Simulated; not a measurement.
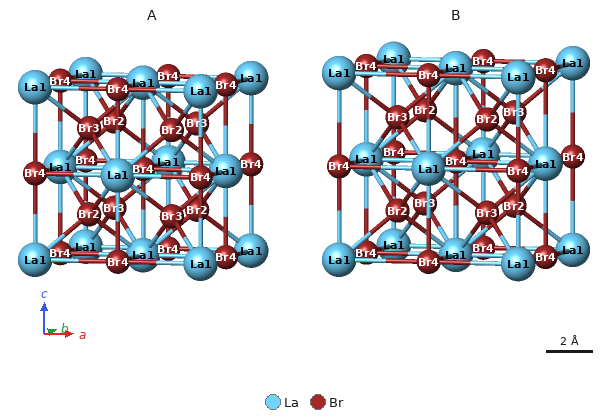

Two geometries of crystalline LaBr₃ (a generated structure, set up in Fm-3m) (coarse preliminary run), drawn at one scale. One is the start of a relaxation, the other its converged end. The picture is a ball-and-stick view of the conventional cell (4 times the calculation's cell), seen from a free direction. Lengths and directions refer to the drawn axes.

Theory: DFT PBE, scalar-relativistic, plane waves, PAW. Settings: plane-wave cutoff 420 eV; k-point mesh 4 × 4 × 4; occupations gaussian; smearing width 0.1 eV; no spin polarisation; cell and atoms relaxed; force threshold 0.04 eV/Å; at most 70 steps.

> Which one is relaxed?

Structure A is the relaxed one. The energy falls by 0.749 eV per cell of the calculation in 4 accepted moves (5 points after the start). All forces vanish by symmetry, so only the cell relaxes. The pressure goes from −6.56 to −0.02 GPa. The SCF was repeated once at an unchanged geometry on a basis and grid sized afresh for the cell, which shifted the energy by 2.0 meV per cell of the calculation at most. The atoms keep their places relative to the cell (all moves are under 0.005 Å). The volume changes by −21.1 %, with a = b = c 8.206 → 7.583 Å (−7.6 %). Near-neighbour distances that change, for instance: La1–Br4 4.103 → 3.792 Å, La1–Br2 3.553 → 3.284 Å. The space group stays Fm-3m (No. 225).

The PBE cell relaxation behind this (4 atoms in its input) took 7.1 s (wall time) on one thread of Intel Xeon 6975P-C (Granite Rapids), with a peak memory of 0.43 GiB. Command: `dft run input.yaml --threads 1 --pin off --max-ram 2560MiB --backend cpu --events-out ev --progress --plain --runs-dir out`. The host was shared, and the program was a development build.
